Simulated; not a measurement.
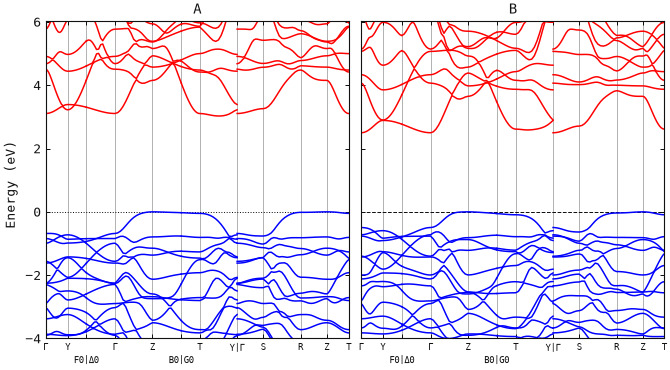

Band structures of two compounds with space group Amm2 and 7 atoms in the cell that differ in one element, each in its own cell. Zero is the valence-band top, or the Fermi level for a metal. DFT PBE, scalar-relativistic, plane waves, PAW, no spin polarisation.

Q: Which panel is which compound? They are Nb₂O₅ and Ta₂O₅.

A: A is Ta₂O₅; B is Nb₂O₅. Gaps along the path: Nb₂O₅ 2.50 eV (indirect), at 18.3 Å³ per atom; Ta₂O₅ 3.03 eV (indirect), at 18.7 Å³ per atom. Going from Nb to the heavier Ta widens the gap by 0.53 eV.

Nb₂O₅ and Ta₂O₅: the structure is an invented one, so it need not be a known or stable phase. Spin-orbit coupling is left out, which matters for Ta.

Run times: of two timed runs behind this (PBE single point; inputs of 7 atoms), the shorter took 3.5 min of wall time and the longer 4.5 min, on one thread of Arm Neoverse V1 or Arm Neoverse V2. The hosts were shared, and the program was a development build.
